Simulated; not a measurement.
# AlIn3As4: what the fields show

```
CELL_PARAMETERS angstrom
-5.97999 0.00089 5.98185
-5.97911 -5.97911 0.00000
0.00089 -5.97999 5.98185
ATOMIC_POSITIONS crystal
Al 0.00044 0.49956 0.00044
Al 0.00044 0.99956 0.00044
In 0.00137 0.49988 0.49887
In 0.00137 0.99988 0.49887
In 0.49887 0.49988 0.00137
In 0.49887 0.99988 0.00137
In 0.49900 0.50100 0.49900
In 0.49900 0.00100 0.49900
As 0.11507 0.13493 0.11507
As 0.11507 0.63493 0.11507
As 0.11961 0.11983 0.64072
As 0.11961 0.61983 0.64072
As 0.64072 0.11983 0.11961
As 0.64072 0.61983 0.11961
As 0.62492 0.12508 0.62492
As 0.62492 0.62508 0.62492
```

Space group Amm2; a generated structure, not necessarily the stable one.

Level of theory: DFT PBEsol, scalar-relativistic, plane waves, PAW.

Core electrons are frozen (PAW), and the valence fields are smoothed inside the atomic spheres.

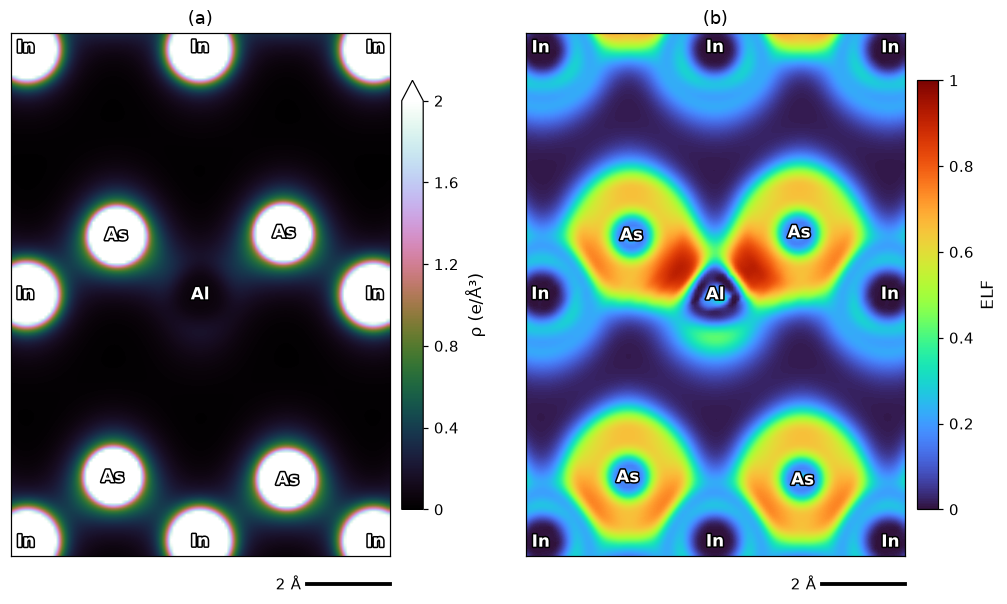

Figure 1. (a) valence electron density; (b) ELF on the (011̄) plane of the calculation cell.

Question: What do the fields say about this system?

Answer:
- Atoms in the plane: Al, In and As.
- Al–As (2.48 Å): ρ is about 0.45 e/Å³ halfway; the ELF peaks at about 0.90 between the atoms; localised, covalent bonding.
- In–As (2.60 Å): ρ at the midpoint is about 0.43 e/Å³; the ELF peaks at about 0.75 between the atoms.
- In–As (2.65 Å): ρ is about 0.4 e/Å³ halfway; the ELF is about 0.55 at the midpoint.
- Between the atoms the lowest density in this plane is 0.01 e/Å³.

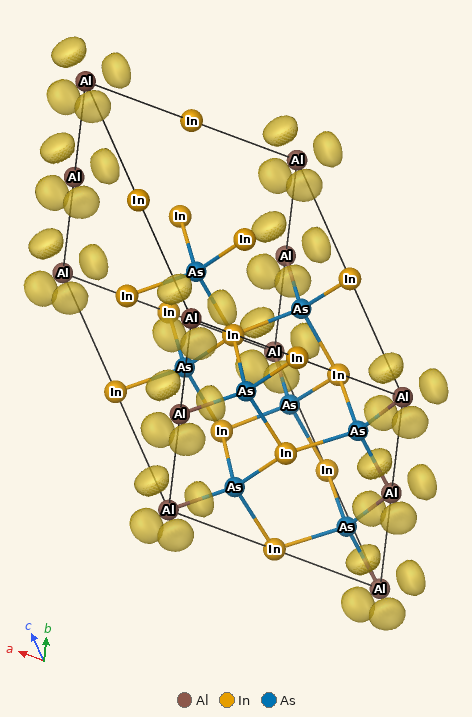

Figure 2. Isosurface of the ELF at 0.8 (yellow), seen at an oblique angle. Only the valence region is drawn (cores and ρ < 0.01 e/Å³ removed). Sticks mark near contacts.

Question: Where are the electrons localised?

Answer: At this value the surface marks out eight regions between bonded Al–As atoms (shared pairs), counted in one cell of 16 atoms. Any copies at cell faces, edges or corners count once.

Run time: the PBEsol cell relaxation behind this (16 atoms in its input) needed 6.4 min on 4 threads of Arm Neoverse V1, with a peak memory of 2.4 GiB. Launch command: `dft run input.yaml --threads 4 --pin off --max-ram 10240MiB --backend cpu --events-out ev --progress --plain --runs-dir out`. The host was shared, so the time is rough. The program was a development build.
